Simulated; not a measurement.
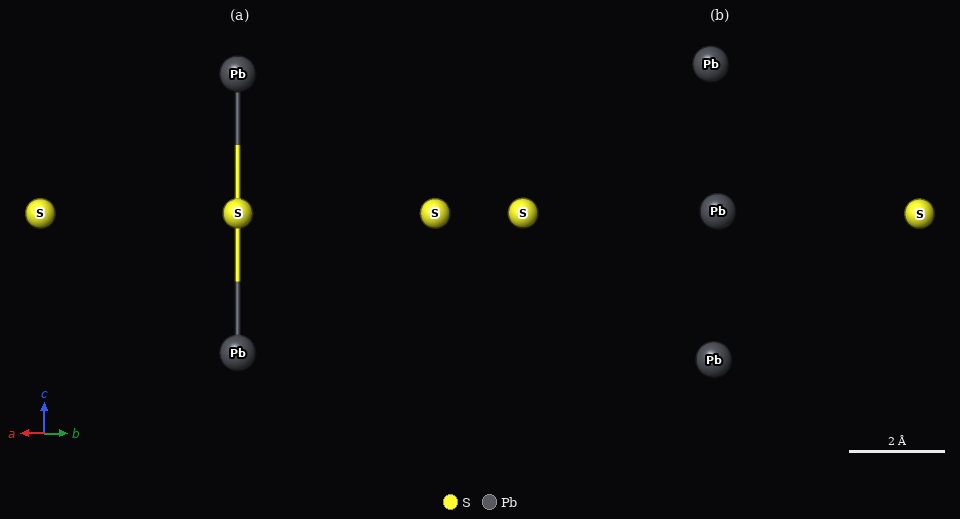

Left: perfect PbS. Right: the same region with one point defect, after relaxing the atoms in a supercell of 64 sites. A ball-and-stick model of the atoms within 4.6 Å of one point, in a slice 3.4 Å thick across the line of sight, seen along [110].

Computed with an electronic-structure code, DFT, PBEsol, PAW, plane waves. Settings: plane-wave cutoff 420 eV; k-point mesh 1 × 1 × 1; mesh shifted by (0.25, 0.25, 0.25); no spin polarisation. Fermi-Dirac smearing of 0.01 eV. A uniform background neutralises the charged cell. The axes drawn are those of the host's conventional cell.

Q: Which defect is it?

A: A sulfur atom is replaced by lead.

The charge state of the cell is +2.

Q: What does the relaxation do around it?

A: In the host the S atom has 6 Pb at 2.95 Å; the Pb atom ends with 6 Pb at 3.12 to 3.14 Å. Of the host's atoms, a lead atom moves furthest from its site, by 0.26 Å. The Pb atom itself moves about 0.05 Å from where it was put, the exact value depending on how a shift of the host is counted.

Limits of the set-up: the cell is charged, on a uniform background, and energies carry no finite-size correction.

The PBEsol relaxation behind this (64 atoms in its input) took 7.5 s of wall time on one NVIDIA GB200 GPU, with 8 threads of Arm Neoverse V2. Launch command: `dft run in.yaml --threads 8 --pin off --max-ram 118750MiB --runs-dir r --events-out ev --progress --plain --backend cuda --devices 0, --max-vram 170GiB`. The machine was shared with other jobs. The program was a development build.
